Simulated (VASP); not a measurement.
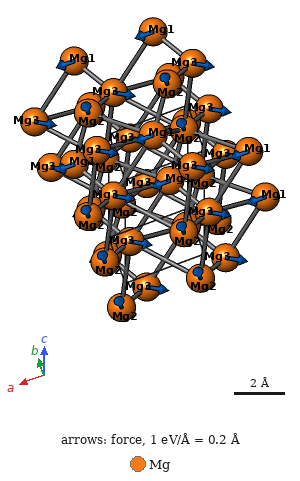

Starting geometry of crystalline Mg (a generated structure, set up in P3_121) with the computed forces as blue arrows. The picture is a ball-and-stick view of the cell of the calculation, repeated 1 × 2 × 1 with one cell outlined, seen from a free direction.

The run lets cell and atoms move.

The calculation used Kohn-Sham DFT of a periodic cell, r2SCAN, VASP PAW PBE potentials, recommended (VASP 6.6.1).

Input file:
```
SYSTEM = Mg
ALGO     = Normal         ! electronic algorithm
EDIFF    = 1E-6           ! SCF threshold, eV
EDIFFG   = -0.04          ! ionic threshold
ENCUT    = 600            ! plane-wave cutoff, eV
IBRION   = 2              ! ionic algorithm
ISIF     = 3              ! what is computed and relaxed
ISMEAR   = 0              ! smearing method
ISTART   = 1            
LASPH    = .TRUE.         ! aspherical terms in the spheres
LCHARG   = .FALSE.        ! write CHGCAR
LMIXTAU  = .TRUE.       
LREAL    = .FALSE.        ! projectors in reciprocal space
LWAVE    = .FALSE.        ! write WAVECAR
METAGGA  = R2SCAN         ! meta-GGA
NELM     = 100            ! most SCF steps
NSW      = 90             ! ionic steps
PREC     = Accurate       ! precision mode
SIGMA    = 0.1            ! smearing width, eV
```

Run as
```bash
cat potpaw_PBE.64/Mg/POTCAR > POTCAR
cp INCAR.step1 INCAR
mpirun -np 1 vasp_std > vasp.out
cp INCAR.step2 INCAR
mpirun -np 1 vasp_std > vasp.out
```

**What follows when this structure is relaxed?**

It isn't relaxed: the largest force vector, on Mg atoms, is 4.89 eV/Å. The atoms end up moving mostly along the starting forces (cosine between the two patterns 1.00). The largest moves relative to the cell, 0.54 Å, are those of Mg1, Mg2 and Mg3. Mg1 goes along +a. The volume changes by −2.2 %, with a = b 4.117 → 4.989 Å (+21.2 %), c 4.670 → 3.111 Å (−33.4 %). Among the contacts that change: Mg1–Mg1 4.670 → 3.111 Å, Mg1–Mg2 2.238 → 3.066 Å, Mg1–Mg2 (another image) 3.239 → 3.060 Å. Among the angles between lasting bonds that change: Mg2–Mg1–Mg3 103.1° → 70.8°, Mg2–Mg1–Mg2 78.9° → 109.2°, Mg2–Mg1–Mg3 99.0° → 70.8°. Within 0.06 Å the space group is P3_121 at the start and Im-3m at the end; at a tighter tolerance it can be lower. After 26 geometry steps the energy has fallen by 1446 meV per atom. Largest force component: 4.9 eV/Å at the start, 0.012 eV/Å at the end. Pressure: 15.38 GPa at the start and 0.07 GPa at the end. It ran on 1 thread of Intel(R) Xeon(R) 6975P-C (Granite Rapids), with other jobs on the host.

Cost: the r2SCAN cell relaxation behind this (3 atoms in its input) needed 7.9 min of wall time on one MPI rank of Intel Xeon 6975P-C (Granite Rapids). The machine was shared with other jobs, which can slow a run.
